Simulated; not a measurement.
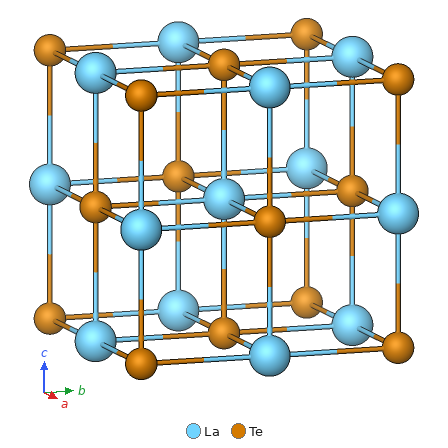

System: LaTe, space group Fm-3m (No. 225) (cell built by us, not taken from a database). The picture shows the conventional cell.

Input of the run:
```
crystal:
  lattice:
    - [0.0, 3.1952956651, 3.1952956651]
    - [3.1952956651, 0.0, 3.1952956651]
    - [3.1952956651, 3.1952956651, 0.0]
  atoms:
    - { symbol: La, position: [0.5, 0.5, 0.5] }
    - { symbol: Te, position: [0.0, 0.0, 0.0] }
basis:
  ecutwfc: 420
  ecutrho_ratio: 4
kpoints:
  mp_grid: { grid: [10, 10, 10] }
hamiltonian:
  xc: pbesol
scf:
  occupations: { method: methfessel_paxton, width: 0.2 }
output: {}
phonons:
  supercell: [2, 2, 2]
  qpath:
    path:
      - [[0.0, 0.0, 0.0], [0.5, 0.0, 0.5], [0.625, 0.25, 0.625]]
      - [[0.375, 0.375, 0.75], [0.0, 0.0, 0.0], [0.5, 0.5, 0.5], [0.5, 0.25, 0.75], [0.5, 0.0, 0.5]]
    npoints: 6
  electrical_resistivity: { mesh: [20, 20, 20], temperatures: [50, 100, 200, 300, 500] }
  superconductivity: { mesh: [20, 20, 20], eliashberg_equations: false }
```

Command:
```bash
dft run input.yaml --threads 8 --pin off --max-ram 15360MiB --backend cpu --events-out ev --progress --plain --runs-dir out
```

Computed with an electronic-structure code: plane-wave density functional theory, PAW datasets, Methfessel-Paxton smearing 0.2 eV: resistivity and Hall coefficient from the Boltzmann equation with scattering by harmonic phonons alone, displaced supercell. Level: PBEsol, no spin polarisation.

PAW set soft_2; wave cutoff 420 eV; k mesh 10×10×10; supercell (2, 2, 2); fine mesh 20×20×20.

The resistivity zz equals the resistivity xx.

Predict the resistivity xx and Hall coefficient against temperature. The temperature takes the values 50, 100, 200, 300, 500 K.

The resistivity xx rises from 2.5 μΩ·cm at temperature 50 K to 39.4 μΩ·cm at 500 K. The Hall coefficient goes from −38.93 ×10⁻¹¹ m³/C at temperature 50 K to −38.28 ×10⁻¹¹ m³/C at 500 K, not monotonically, with a high of −37.38 ×10⁻¹¹ m³/C at 100 K. The transport lambda xx is 0.505. The transport lambda zz is 0.505. The plasma energy xx is 4.88 eV.

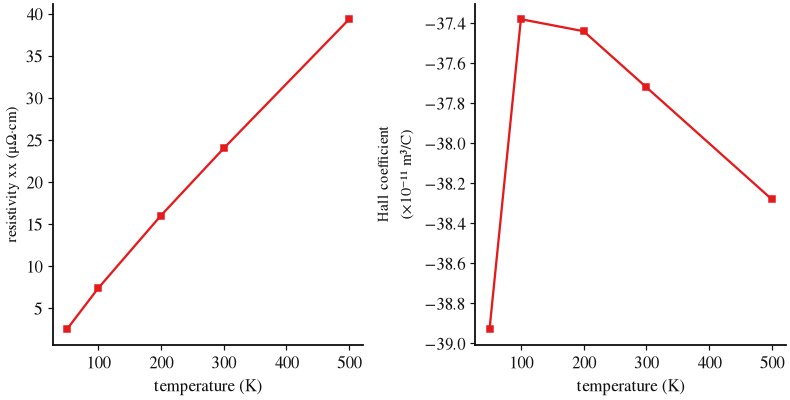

Limits of the calculation: no spin-orbit coupling, which matters for these elements; not converged in the fine mesh; small supercell, couplings not converged in it.

Timing: the PBEsol phonon run behind this took 85 s on 8 threads of Arm Neoverse V1, with a peak memory of 3.5 GiB. The host was shared with other jobs. The program was a development build.
